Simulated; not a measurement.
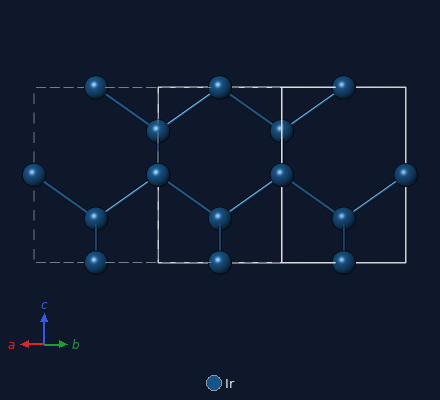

The structure, seen along [110]; the drawing may span several cells.

Structure (in its standard cell), coordinates from a relaxation with DFT, r2SCAN, plane waves (500 eV) with PAW, scalar-relativistic; the starting structure was generated, so it need not be a known form of this composition:

```cif
data_structure
_symmetry_space_group_name_H-M 'Fd-3m:1'
_symmetry_Int_Tables_number 227
_cell_length_a 5.5271
_cell_length_b 5.5271
_cell_length_c 5.5271
_cell_angle_alpha 90.000
_cell_angle_beta 90.000
_cell_angle_gamma 90.000
_cell_volume 168.85
loop_
_atom_site_label
_atom_site_type_symbol
_atom_site_symmetry_multiplicity
_atom_site_Wyckoff_symbol
_atom_site_fract_x
_atom_site_fract_y
_atom_site_fract_z
_atom_site_occupancy
Ir1 Ir 8 b 0.25000 0.25000 0.75000 1
```

**Predict the [110] zone-axis pattern (300 kV, kinematic, B = 1 Å²).**

The spots form a centred rectangular net with both shortest vectors at d = 3.19 Å, 70.5° apart. They are -1 1 -1 and -1 1 1. The pattern has symmetry 2mm. The lattice centring (F) removes all reflections that break h + k = 2n, h + l = 2n; a screw axis and a glide plane both extinguish reflections such as 0 0 2, 0 0 6; reflections such as 2 -2 -2, 2 -2 2, 4 -4 -2 are allowed by the space group but vanish because the atoms sit on special positions.

Strongest reflections with d > 0.98 Å, one of each family (|F|² from tabulated Gaussian fits of the electron scattering factors, times a small damping for the curvature of the Ewald sphere):

| hkl | d (Å) | I (strongest = 100) |
| --- | --- | --- |
| 1 -1 1 | 3.191 | 100 |
| 2 -2 0 | 1.954 | 94 |
| 0 0 4 | 1.382 | 44 |
| 1 -1 3 | 1.666 | 34 |
| 2 -2 4 | 1.128 | 25 |
| 3 -3 1 | 1.268 | 17 |

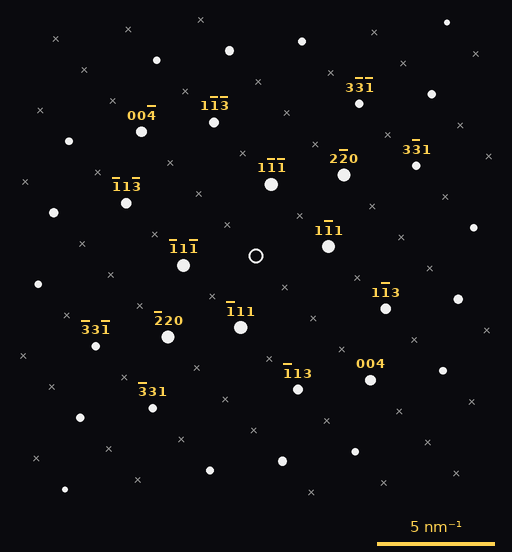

Calculated pattern, seen from the source side with [110] pointing towards the source; crosses mark the places of extinct reflections.

The r2SCAN relaxation behind this (2 atoms in its input) took 35 s of wall time on one thread of Intel Xeon Platinum 8259CL (Skylake/Cascade Lake). Command: `dft run input.yaml --threads 1 --pin off --max-ram 3584MiB --backend cpu --events-out ev --progress --plain --runs-dir out`. The host was shared with other jobs. The program was a development build.
